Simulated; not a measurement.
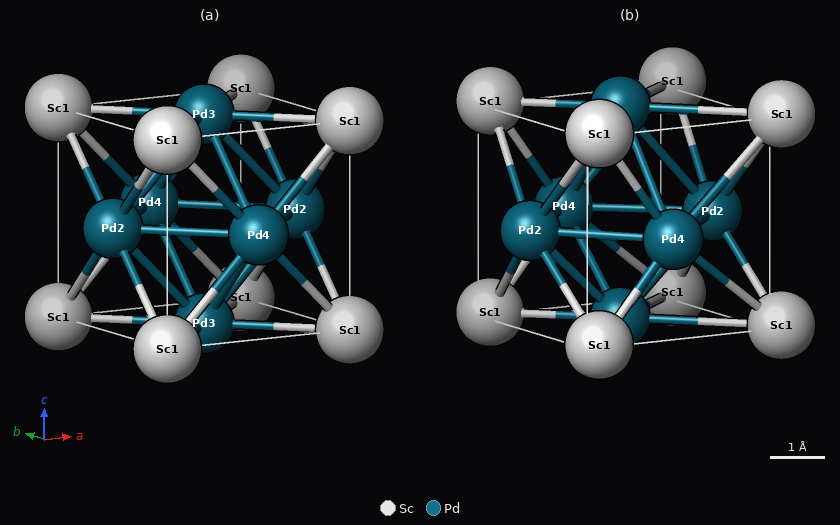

Left: a crystal of ScPd3 (built on the AuCu3 type). Right: the same structure after one change, at the same scale. A ball-and-stick model of the cell of the calculation, seen from a free direction.

The calculation used DFT PBE, scalar-relativistic, plane waves, PAW. (plane-wave cutoff 420 eV; k-point mesh 8 × 8 × 8; occupations gaussian; smearing width 0.05 eV; no spin polarisation)

> Which change leads from the left to the right?

The cell is strained by +1.1 % roughly along [1 1 3], +0.1 % roughly along [1 −2 0], −0.3 % roughly along [3 1 −1] (volume +0.9 %) and atoms are displaced by up to 0.26 Å (root mean square over those that move 0.17 Å) relative to the cell: Pd4 0.16 Å roughly along [−1 0 −1], Sc1 0.26 Å roughly along [3 0 1]. No relaxation follows.

> How do the computed properties respond?

It costs 131 meV per atom. The pressure goes from 0.0 to 4.5 GPa. The principal stresses (compression positive) are 5.2 GPa along [3 −1 3], 5.0 GPa roughly along [1 2 0], 3.3 GPa roughly along [2 −1 −3]. The largest force is 2.1 eV/Å, on Sc1, along [−2 0 −1]. The forces mostly point back along the displacements (cosine −0.92). Both are metals. Near-neighbour distances before and after: Pd–Sc 2.833 → 2.483 to 3.231 Å, Pd–Pd 2.833 → 2.684 to 3.006 Å. The space group (tolerance 0.01 Å) goes from Pm-3m (No. 221) to P1 (No. 1).

Cost: of two timed runs behind this (PBE single point; inputs of 4 atoms), the shorter took 2 s of wall time and the longer 23 s, on 2 threads of Arm Neoverse V1. Launch command: `dft run input.yaml --threads 2 --pin off --max-ram 2662MiB --backend cpu --events-out ev --progress --plain --runs-dir out`. The hosts were shared with other jobs. The program was a development build.
